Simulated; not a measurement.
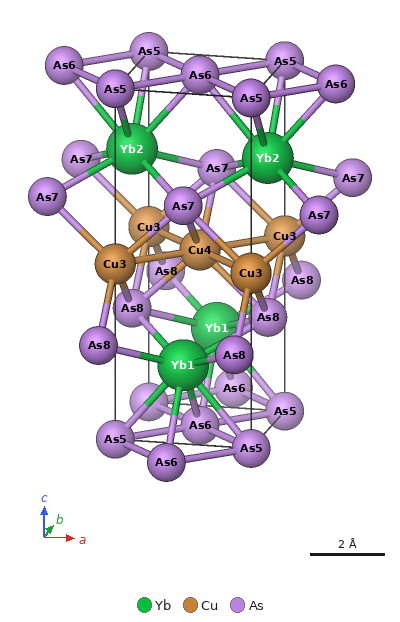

Fig. 1: The structure as given in the input (ball-and-stick view of the cell of the calculation, seen slightly off an axis; bonded neighbours outside the cell are drawn too; atoms are numbered from 1 in the order of the input). An atom can appear more than once, as a periodic image. Near neighbours in the periodic cell (some may lie outside the picture): Yb has 8 As at 2.87 to 2.94 Å; Cu has 4 As at 2.61 Å and 4 Cu at 2.70 Å; As has 4 As at 2.70 Å and 4 Yb at 2.94 Å; As has 4 Cu at 2.61 Å and 4 Yb at 2.87 Å.

**Run report: YbCuAs2, single-point calculation**

YbCuAs2 (P4/nmm, 8 atoms in the cell), computed with DFT PBE, scalar-relativistic, plane waves, PAW, no spin polarisation.

The structure was built on a prototype by a generator; it need not be a known phase. Figures and captions count atoms from 1; the log counts them from 0 in places.

The input
```yaml
crystal:
  lattice:
    - [3.82018755, 0.0, 0.0]
    - [0.0, 3.82018755, 0.0]
    - [0.0, 0.0, 9.9531193]
  atoms:
    - { symbol: Yb, position: [0.5, 0.0, 0.2246] }
    - { symbol: Yb, position: [0.0, 0.5, 0.7754] }
    - { symbol: Cu, position: [0.0, 0.0, 0.5] }
    - { symbol: Cu, position: [0.5, 0.5, 0.5] }
    - { symbol: As, position: [0.0, 0.0, 0.0] }
    - { symbol: As, position: [0.5, 0.5, 0.0] }
    - { symbol: As, position: [0.5, 0.0, 0.6793] }
    - { symbol: As, position: [0.0, 0.5, 0.3207] }
basis:
  ecutwfc: 420
kpoints:
  mp_grid: { grid: [6, 6, 2] }
hamiltonian:
  xc: pbe
scf:
  occupations: { method: gaussian, width: 0.1 }
output:
  forces: true
  stress: true
  eigenvalues: true
```

Run on 8 threads of Arm Neoverse V2, 24 GiB of memory available, shared host.

Launched with:
```bash
dft run input.yaml --threads 8 --pin off --max-ram 14336MiB --backend cpu --events-out ev --progress --plain --runs-dir out
```

The program's output
```
Engine: dft, aarch64-unknown-linux-gnu
Pseudopotentials: kind: paw
Pseudopotential: Yb, paw, valence charge 24, recommended cutoff 420 eV (normal), Yb.paw
Pseudopotential: Cu, paw, valence charge 19, recommended cutoff 420 eV (normal), Cu.paw
Pseudopotential: As, paw, valence charge 15, recommended cutoff 420 eV (normal), As.paw
Functional definition: PBE
  parameter kappa = 0.804
  parameter beta = 0.06672455060314922
  exchange = pbe_x(kappa = kappa, mu = beta*pi^2/3)
  correlation = pbe_c(beta = beta)
Crystal: 8 atoms, lattice volume = 145.254 Å³
Basis set: ecut = 420 eV, 2825 PW (Γ), exchange–correlation on 54×54×144 points (8 copies of the dense FFT grid, shifted against one another)
Bands: 88, of which v1, the nominal top of the filled ones, is band 73 counted from 1 (72 counted from 0)
Symmetry: 16 space group operations
Space group: P4/nmm (ITA 129), of the structure as read, at distance tolerance 5.3e-5 Å
k-points: 20 of 72
Non-local potential: Yb, projectors of the file, l = 0: 3, l = 1: 2, l = 2: 2, l = 3: 3
Non-local potential: Cu, projectors of the file, l = 0: 3, l = 1: 2, l = 2: 3, l = 3: 1
Non-local potential: As, projectors of the file, l = 0: 2, l = 1: 2, l = 2: 3, l = 3: 1
PAW form: soft (Blöchl's): semilocal exchange-correlation on the pseudo side does not see the compensation charge
PAW one-centre angular grid: Yb, 590 points (default); XC on 64 Gauss nodes
PAW one-centre angular grid: Cu, 590 points (default); XC on 64 Gauss nodes
PAW one-centre angular grid: As, 590 points (default); XC on 64 Gauss nodes
Initial density: superposition of atomic densities (neutral atoms: chi_scale 0, normalization atom), corrected by the library's trained network
Initial wavefunctions: pseudopotential atomic-orbital guess
Functional: x = pbe(κ = 0.804, μ = 0.2195149727645171), c = pbe(β = 0.06672455060314922)
SCF iter   1: F=—  HF=-60269.778606 eV  |F-HF|=—  |Δ(HF+E_count)|=         —  Δρ=4.71e-3  dr2=4.95e-2  ethr=1.77e-3  ⟨swp⟩=5.2  Hψ=7158  notcnv=0  defer=77
preconditioner: auto → Kerker (q_TF=auto, 2.731 Å⁻¹)  [metal: Δε(μ)=0.074 eV  Ē_g=10.013 eV  σ=0.100 eV  W_gap=0.38  n_scr=56 (ndim 8)  ℏωp=28.6 eV  f_vac=0.000  D(μ)=7.94/eV (n_scr^D=72)]
SCF iter   2: F=—  HF=-60269.775654 eV  |F-HF|=—  |Δ(HF+E_count)|=   2.95e-3  Δρ=2.29e-3  dr2=1.90e-2  ethr=3.39e-5  ⟨swp⟩=2.0  Hψ=2829  notcnv=0  defer=86
SCF iter   3: F=—  HF=-60269.774299 eV  |F-HF|=—  |Δ(HF+E_count)|=   1.35e-3  Δρ=7.33e-4  dr2=5.20e-3  ethr=1.30e-5  ⟨swp⟩=1.6  Hψ=2090  notcnv=0  defer=86
SCF iter   4: F=—  HF=-60269.773946 eV  |F-HF|=—  |Δ(HF+E_count)|=   3.53e-4  Δρ=3.29e-4  dr2=1.18e-3  ethr=3.56e-6  ⟨swp⟩=2.0  Hψ=2104  notcnv=0  defer=86
SCF iter   5: F=—  HF=-60269.773854 eV  |F-HF|=—  |Δ(HF+E_count)|=   9.22e-5  Δρ=2.96e-4  dr2=4.13e-4  ethr=8.08e-7  ⟨swp⟩=2.0  Hψ=1998  notcnv=0  defer=86
SCF iter   6: F=—  HF=-60269.773838 eV  |F-HF|=—  |Δ(HF+E_count)|=   1.59e-5  Δρ=7.29e-5  dr2=5.91e-5  ethr=2.83e-7  ⟨swp⟩=1.9  Hψ=1839  notcnv=0  defer=86
SCF iter   7: F=—  HF=-60269.773864 eV  |F-HF|=—  |Δ(HF+E_count)|=   2.57e-5  Δρ=4.18e-5  dr2=5.54e-6  ethr=4.05e-8  ⟨swp⟩=2.0  Hψ=2884  notcnv=0  defer=86
SCF iter   8: F=—  HF=-60269.773863 eV  |F-HF|=—  |Δ(HF+E_count)|=   1.07e-6  Δρ=2.17e-5  dr2=2.66e-6  ethr=3.80e-9  ⟨swp⟩=2.0  Hψ=2970  notcnv=0  defer=86
SCF iter   9: F=—  HF=-60269.773862 eV  |F-HF|=—  |Δ(HF+E_count)|=   6.11e-7  Δρ=8.18e-6  dr2=2.76e-7  ethr=1.83e-9  ⟨swp⟩=2.0  Hψ=2718  notcnv=0  defer=86
SCF iter  10: F=-60269.773862 eV  HF=-60269.773862 eV  |F-HF|=2.99e-8  |Δ(HF+E_count)|=   2.61e-8  Δρ=4.09e-6  dr2=4.05e-8  ethr=6.85e-11  ⟨swp⟩=11.1  Hψ=9899  notcnv=0
SCF 1 converged in 10 iterations: F = -60269.773862 eV  dr2 = 4.05e-8
  greatest PAW one-centre occupation: 1.000 electrons in one spin orbital (limit 2), on the Cu atom at site 3 (counted from 0), in its partial waves of l = 0
```

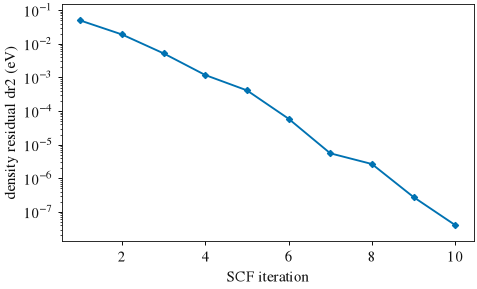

Fig. 2: Convergence of the self-consistent field: density residual dr2 against the SCF iteration. The residual falls at every step.

```
SCF converged after 10 iterations
Free energy (F): -60269.773862 eV
Harris-Foulkes:  -60269.773862 eV  (|F-HF|=2.99e-8)
Internal energy: -60269.731698 eV  (E = F + TS)
E sigma→0 (E₀):  -60269.752780 eV
Entropy (-TS):   -0.042164 eV (-5.270 meV/atom)
Fermi energy:    14.253418 eV
--- Per-component energies (eV) ---
  E_band       = -1303.538945
  E_kinetic    = 1744.626416
  E_local      = -26640.829577  (includes V_loc(G=0)·N_el)
  E_nonlocal   = -832.161058
  E_hartree    = 12558.249432
  E_xc         = -834.247910
  E_vxc        = -970.527977  (∫ρ·V_xc dr)
  E_paw        = -25360.408760  (= ΣΔE_a)
  E_vpaw       = 278.871703  (= ΣTr[D̂ρ^β])
  E_aug_tail   = 0.000630  (compensation charges beyond the density's cutoff)
  E_ewald      = -20904.960873
  E_smearing   = -0.042164  (= −TS)
  E_closure    = -0.000000  (closes the sum)
  Σ components = -60269.773862   (vs F -60269.773862, Δ=0.00e0)
--- Forces (eV/Å), atoms counted from 1 ---
  atom   1  Yb     0.00000000     0.00000000     0.60907681
  atom   2  Yb     0.00000000     0.00000000    -0.60907681
  atom   3  Cu     0.00000000     0.00000000     0.00000000
  atom   4  Cu     0.00000000     0.00000000    -0.00000000
  atom   5  As     0.00000000     0.00000000     0.00000000
  atom   6  As     0.00000000     0.00000000     0.00000000
  atom   7  As     0.00000000     0.00000000    -1.28462208
  atom   8  As     0.00000000     0.00000000     1.28462208
  max |Σ_I F_I| component: 1.29e-26 eV/Å
--- Stress (GPa, compression-positive) ---
        3.889386       0.000000       0.000000
        0.000000       3.889386       0.000000
        0.000000       0.000000      -1.002465
  P = ⅓ Tr σ = 2.2588 GPa (22.588 kbar)
--- Band table (eV; the first three rows and the last of 20) ---
  k-point 0: bands = ["-98.1043", "-98.1003", "-55.5133", "-55.5084", "-55.4792", "-55.4792", "-55.4527", "-55.4527", "-36.9058", "-36.9057", "-21.3531", "-21.3107", "-21.2483", "-21.2055", "-21.1629", "-21.1629", "-21.1343", "-21.1343", "-21.1322", "-21.0774", "-20.8104", "-20.8103", "-20.7990", "-20.7990", "-20.7989", "-20.7989", "-20.7585", "-20.7584", "-20.7515", "-20.7513", "-9.2922", "-9.2567", "-9.1324", "-9.1324", "-9.1295", "-9.1295", "0.6896", "2.7591", "3.1731", "7.4439", "8.8666", "9.3418", "10.7423", "10.7423", "10.7978", "10.7978", "10.9421", "10.9458", "11.6420", "11.7761", "11.8576", "11.8576", "12.3882", "12.7554", "13.1036", "13.1036", "13.3225", "13.4111", "13.6386", "13.6386", "13.7539", "13.7738", "13.7757", "13.7935", "13.8055", "13.8060", "13.8060", "13.8069", "13.8069", "13.9030", "14.0597", "14.0597", "15.1270", "15.1270", "15.8259", "16.5250", "17.3648", "18.1229", "18.1229", "18.1693", "18.5417", "19.0680", "19.2152", "19.5930", "19.9077", "19.9077", "20.1717", "20.1717"]
  k-point 1: bands = ["-98.1043", "-98.1003", "-55.5133", "-55.5084", "-55.4792", "-55.4792", "-55.4527", "-55.4527", "-36.9058", "-36.9057", "-21.3531", "-21.3107", "-21.2483", "-21.2055", "-21.1629", "-21.1629", "-21.1343", "-21.1343", "-21.1322", "-21.0774", "-20.8104", "-20.8103", "-20.7990", "-20.7990", "-20.7989", "-20.7989", "-20.7585", "-20.7584", "-20.7515", "-20.7513", "-9.2900", "-9.2590", "-9.1324", "-9.1324", "-9.1295", "-9.1295", "0.7087", "2.5570", "3.3959", "7.4444", "8.3105", "10.2621", "10.6859", "10.7107", "10.7107", "10.8331", "10.8331", "10.9458", "11.7472", "11.8568", "11.8568", "11.9906", "12.3883", "12.5096", "12.7554", "13.0933", "13.0933", "13.4419", "13.6486", "13.6486", "13.7704", "13.7704", "13.7722", "13.7723", "13.7773", "13.7801", "13.7949", "13.8664", "13.8664", "14.0171", "14.0171", "14.0388", "15.1504", "15.1504", "15.6870", "16.9348", "17.5863", "17.9413", "17.9759", "18.1723", "18.1723", "19.0532", "19.2312", "19.4871", "19.4871", "19.9281", "20.8217", "20.8217"]
  k-point 2: bands = ["-98.1040", "-98.1005", "-55.5130", "-55.5088", "-55.4775", "-55.4774", "-55.4546", "-55.4545", "-36.9048", "-36.9047", "-21.3435", "-21.3061", "-21.2520", "-21.2157", "-21.1611", "-21.1609", "-21.1364", "-21.1362", "-21.1283", "-21.0809", "-20.8102", "-20.8102", "-20.7990", "-20.7990", "-20.7989", "-20.7988", "-20.7588", "-20.7588", "-20.7510", "-20.7508", "-9.2822", "-9.2519", "-9.1787", "-9.1768", "-9.1267", "-9.1243", "0.9578", "2.9396", "3.3499", "6.3970", "9.1236", "9.3776", "10.5759", "10.8230", "11.0010", "11.0182", "11.0448", "11.3975", "11.4440", "11.6598", "11.7517", "11.9170", "12.3124", "12.4206", "12.4432", "13.0034", "13.3061", "13.5102", "13.5267", "13.6273", "13.7604", "13.7618", "13.7745", "13.7747", "13.7953", "13.8028", "13.8086", "13.8113", "13.8367", "13.8811", "14.0898", "14.1393", "14.5693", "14.8201", "16.4828", "16.9123", "17.3725", "17.5683", "17.7351", "18.0774", "18.3761", "18.5152", "18.5431", "18.9690", "19.9883", "20.0367", "20.8353", "21.0896"]
  k-point 19: bands = ["-98.1023", "-98.1023", "-55.5108", "-55.5108", "-55.4818", "-55.4818", "-55.4505", "-55.4505", "-36.8981", "-36.8981", "-21.2908", "-21.2908", "-21.2757", "-21.2757", "-21.1666", "-21.1666", "-21.1316", "-21.1316", "-21.0941", "-21.0941", "-20.8089", "-20.8089", "-20.7998", "-20.7998", "-20.7994", "-20.7994", "-20.7594", "-20.7594", "-20.7475", "-20.7475", "-9.2775", "-9.2775", "-9.2718", "-9.2718", "-9.2161", "-9.2161", "3.9802", "3.9802", "3.9933", "3.9933", "8.1943", "8.1943", "9.4300", "9.4300", "10.8974", "10.8974", "11.1384", "11.1384", "11.2465", "11.2465", "12.0274", "12.0274", "12.1188", "12.1188", "12.1297", "12.1297", "12.3230", "12.3230", "13.0883", "13.0883", "13.7623", "13.7623", "13.7726", "13.7726", "13.7760", "13.7760", "13.8121", "13.8121", "13.8206", "13.8206", "13.8239", "13.8239", "13.8372", "13.8372", "16.2404", "16.2404", "18.0791", "18.0791", "19.3049", "19.3049", "20.2915", "20.2915", "20.6269", "20.6269", "20.6666", "20.6666", "21.6771", "21.6771"]
```

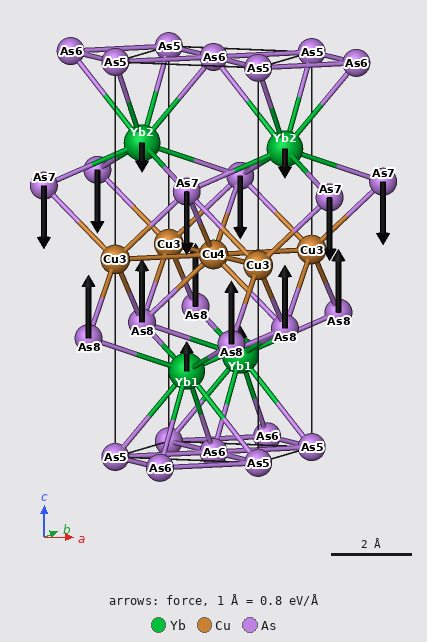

Fig. 3: Forces on the atoms as black arrows (ball-and-stick view of the cell of the calculation, seen slightly off an axis; bonded neighbours outside the cell are drawn too; atoms are numbered from 1 in the order of the input). The largest act on As7, As8 (1.28 eV/Å); Yb1, Yb2 (0.61 eV/Å). The geometry is not a stationary point of this energy.

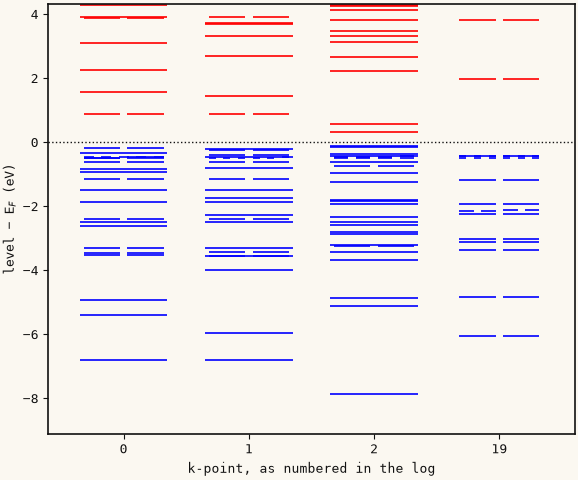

Fig. 4: Kohn–Sham levels near the Fermi level (dotted) at the few k-points that the log prints; levels within 0.02 eV of each other stand side by side. The system is metallic on the full mesh.

Key numbers

```tsv
quantity	value
outcome	converged
space group (tolerance 0.01 Å)	P4/nmm (129)
electrons treated	146
free energy	−60269.7739 eV
Fermi energy	14.253 eV
gap on the k-point mesh	none (metallic)
pressure	2.26 GPa
largest force (length of the vector)	1.285 eV/Å
wall time	2.5 s (CPU time 18 s)
peak memory	0.93 GiB
```
